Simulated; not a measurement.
```
Sn
1.0
     5.18385    0.00000    0.00000
    -2.59193    4.48935    0.00000
     0.00000    0.00000    3.16076
Sn
3
Direct
  0.00000 0.00000 0.00000
  0.33333 0.66667 0.50000
  0.66667 0.33333 0.50000
```

Space group P6/mmm; set up as Sn, omega (AlB2-type); a generated structure, not necessarily the stable one; changed on purpose from its base cell (volume × 0.88); computed pressure about 9 GPa in this cell.

Theory: DFT, PBE, plane waves (420 eV) with PAW, scalar-relativistic.

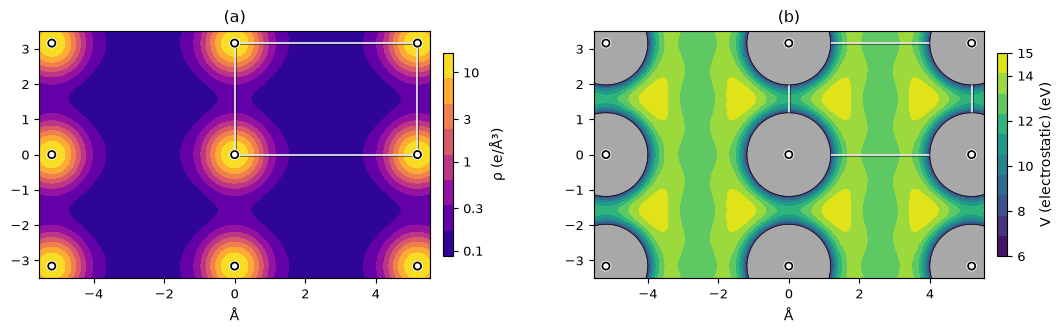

Sn. (a) valence charge density (pseudo); (b) electrostatic potential energy of an electron on the (100) plane of the conventional cell. Circles mark the nuclei in the plane (Sn). Grey discs cover the atomic cores in the potential map.

The density is the valence pseudo-density of a PAW calculation; it isn't the true density close to the nuclei.

**Describe what can be read from this map.**

- Atoms in the plane: Sn.
- Sn–Sn (3.16 Å): ρ is about 0.2 e/Å³ halfway.
- Between the atoms the lowest density in this plane is 0.09 e/Å³.
- Outside the cores the potential energy rises away from the atoms and is highest about 1.9 Å from the nearest atoms; its zero is arbitrary.

The PBE equation of state behind this (3 atoms in its input) took 12 s of wall time on one thread of Intel Xeon Platinum 8259CL (Skylake/Cascade Lake). The command was `dft run input.yaml --threads 1 --pin off --max-ram 3584MiB --backend cpu --events-out ev --progress --plain --runs-dir out`. The host was shared, so the time is rough. The program was a development build.
